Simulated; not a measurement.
Ge (Pm-3m, No. 221): coordinates from a relaxation with the program, DFT, PBEsol, plane waves (420 eV) with PAW, scalar-relativistic; the starting structure was generated, so it need not be a known form of this composition.

```cif
data_structure
_symmetry_space_group_name_H-M 'Pm-3m'
_symmetry_Int_Tables_number 221
_cell_length_a 2.6686
_cell_length_b 2.6686
_cell_length_c 2.6686
_cell_angle_alpha 90.000
_cell_angle_beta 90.000
_cell_angle_gamma 90.000
_cell_volume 19.01
loop_
_atom_site_label
_atom_site_type_symbol
_atom_site_symmetry_multiplicity
_atom_site_Wyckoff_symbol
_atom_site_fract_x
_atom_site_fract_y
_atom_site_fract_z
_atom_site_occupancy
Ge1 Ge 1 a 0.00000 0.00000 0.00000 1
```

Question: What will a dark-field STEM-like image along [110] show? Simulation: incoherent imaging, intensity Z^1.7 per atom, probe width 1.08 Å, thin sample. The probe carries 15 % of its weight in a tail 2.5 times as wide. Shot noise and the speckle of an amorphous layer were added.

Answer: The columns repeat on a rectangular net of 1.89 × 2.67 Å (plane group p2mm). All columns are alike (Ge). The shortest distance between visible columns is 1.89 Å in projection. Along the beam the structure repeats every 3.77 Å (by the cell; the image doesn't show it).

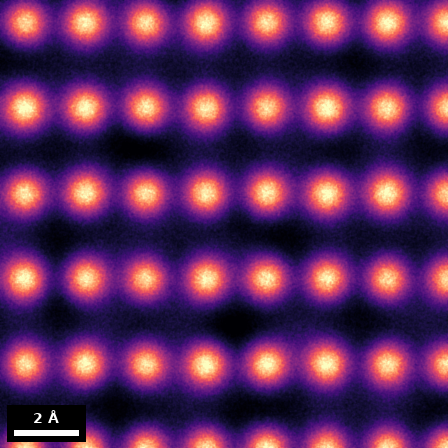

The simulated image.

The PBEsol relaxation behind this took 1.6 s (wall time) on 2 threads of Arm Neoverse V2. The host was shared with other jobs. The program was a development build.
